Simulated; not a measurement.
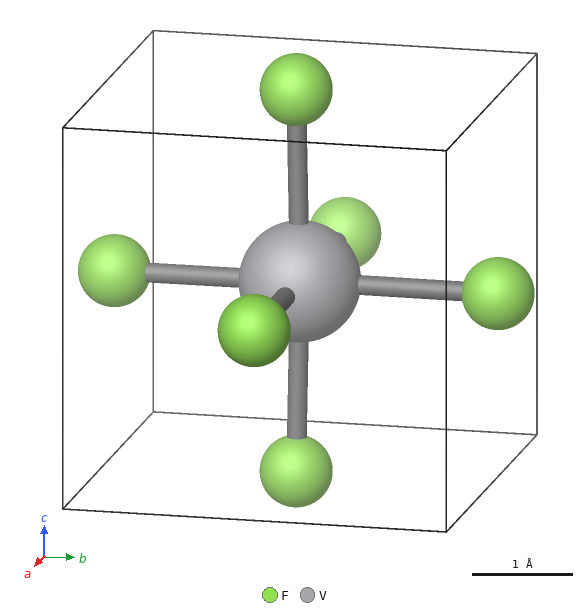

View slightly off an axis, drawn as a ball-and-stick model. Thin lines show the unit cell, with boundary atoms drawn in all their periodic places. Cell: a = 3.97 Å, b = 3.97 Å, c = 3.97 Å, α = 90.00°, β = 90.00°, γ = 90.00°.

About the cell: it is a generated cell, made by putting these elements into a known structure type (the compound may or may not exist in this form), with the atoms shaken, and it is unrelaxed. It was the input of a calculation with the program.

Explain the picture.

Answer. The solid is VF₃. The atoms as placed leave only P1. It is a distorted form of a primitive cubic structure, space group Pm-3m (No. 221) within 0.45 Å: ReO₃ type. With Z = 1, the cell contains 1 V, 3 F. Around each F lie two V in a nearly linear arrangement at about 1.9 to 2.0 Å. Each V is bonded to six F in an octahedral arrangement at about 1.9 to 2.0 Å. The bonds build a three-dimensional framework.

Run with DFT, PAW plane waves, PBEsol+U, spin-orbit and these settings: a basis cut at 420 eV, k-grid 5×5×5, Gaussian smearing of 0.014 eV, U_eff = 7.16 eV on V d, no moments seeded, so the run stays non-magnetic, spinor wavefunctions.

Predict the gap.

Answer. An insulator at this level, with a gap of 3.99 eV on the k-mesh.

What charge does Bader's analysis assign to each element?

Answer. V +2.25 e; F -0.75 e.

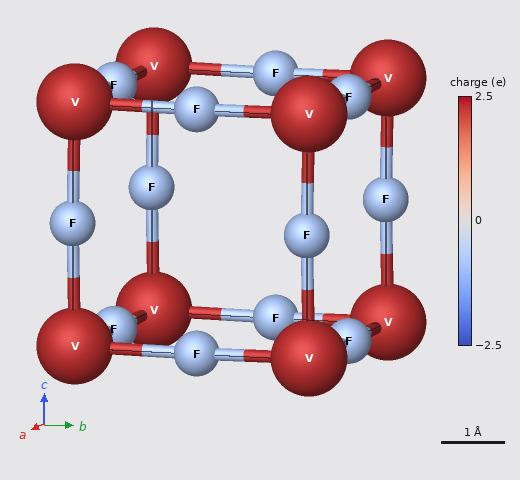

The atoms coloured by those charges. The run's cell of 4 atoms is drawn, so axes and origin can differ from the first picture.

Do the forces and the stress vanish for this geometry?

Answer. No. The largest force is 0.54 eV/Å. The pressure is -5.0 GPa, so the cell would contract.

Time and hardware: the run behind this (4 atoms in its input) took 51 s of wall time on 2 threads (processor not recorded). The program was a development build.
